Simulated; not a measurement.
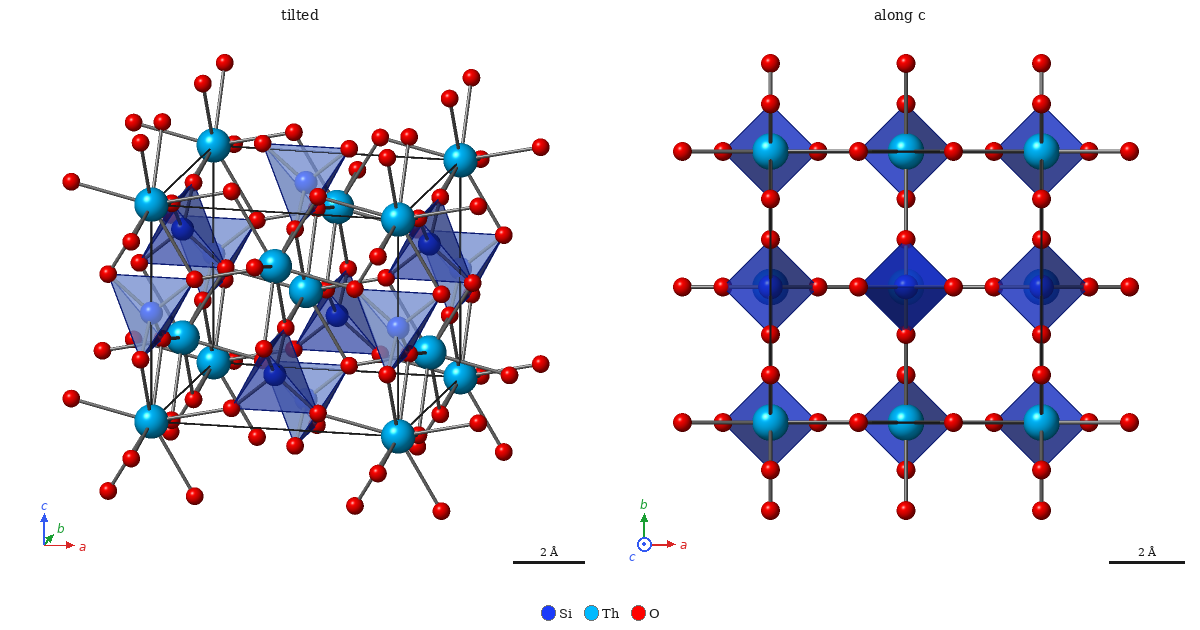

Polyhedral representation of a periodic structure, projected slightly off an axis and along the c axis. The parallelepiped is the conventional unit cell. Some neighbours outside the box are added.

ThSiO₄, space group I4_1/amd (No. 141), a = 7.26 Å, b = 7.26 Å, c = 6.37 Å, α = 90.00°, β = 90.00°, γ = 90.00°.

Method used: DFT PBE, scalar-relativistic, plane waves, PAW. It ran with plane-wave cutoff 420 eV, k-points about 0.33 Å⁻¹ apart, Gaussian smearing of 0.05 eV, no spin polarisation.

Question: How large a gap does the method give, if there is one?

Answer: An insulator at this level, with a gap of 4.86 eV on the k-mesh (the true edges may lie between mesh points, so the gap can be somewhat smaller).

Provenance: a structure type known for this compound. It was relaxed at fixed volume with DFT PBE, scalar-relativistic, plane waves, PAW.

The PBE fixed-volume relaxation behind this (12 atoms in its input) needed 4.6 s of wall time on 8 threads (processor not recorded). The program was a development build.
